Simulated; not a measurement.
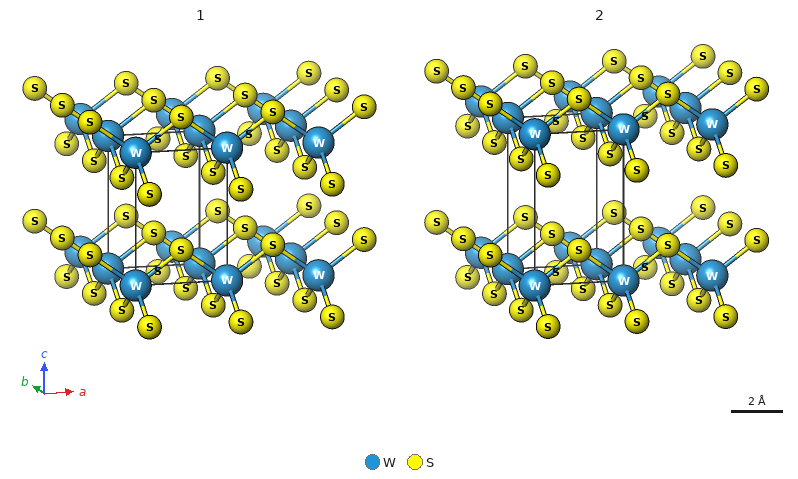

Two geometries of crystalline WS2 (a generated structure, set up in P-4m2) (coarse preliminary run), drawn at one scale. One is the start of a relaxation, the other its converged end. The picture is a ball-and-stick view of the cell of the calculation, repeated 2 × 2 × 1 with one cell outlined, seen slightly off an axis.

Theory: DFT PBE, scalar-relativistic, plane waves, PAW. (plane-wave cutoff 420 eV; k-point mesh 4 × 4 × 4; occupations gaussian; smearing width 0.1 eV; collinear spin; cell and atoms relaxed; force threshold 0.04 eV/Å; at most 70 steps)

Which of the two is the end point?

Answer. Structure 2 is the relaxed one. Over 6 accepted moves (7 points after the start) the energy falls by 42.8 meV per atom. Largest force component: 1.1 eV/Å at the start, 0.031 eV/Å at the end. Pressure: −5.26 GPa at the start and −0.09 GPa at the end. The SCF was repeated once at an unchanged geometry on a basis and grid sized afresh for the cell, which shifted the energy by 0.8 meV per atom at most. The largest moves relative to the cell, 0.20 Å, are those of S atoms. W stays in place. The drawn cell changes as follows: a = b 3.802 → 3.693 Å (−2.9 %), c 5.376 → 6.125 Å (+13.9 %); the volume changes by +7.5 %. Some distances before and after: S–W 2.328 → 2.275 Å. The space group stays P-4m2 (No. 115).

Limits of the set-up: the k-point mesh may be coarse for a cell with partly filled bands.

Time and hardware: the PBE cell relaxation behind this (3 atoms in its input) took 41 s of wall time on one thread of Arm Neoverse V2, with a peak memory of 0.34 GiB. Launch command: `dft run input.yaml --threads 1 --pin off --max-ram 2048MiB --backend cpu --events-out ev --progress --plain --runs-dir out`. The host was shared, and the program was a development build.
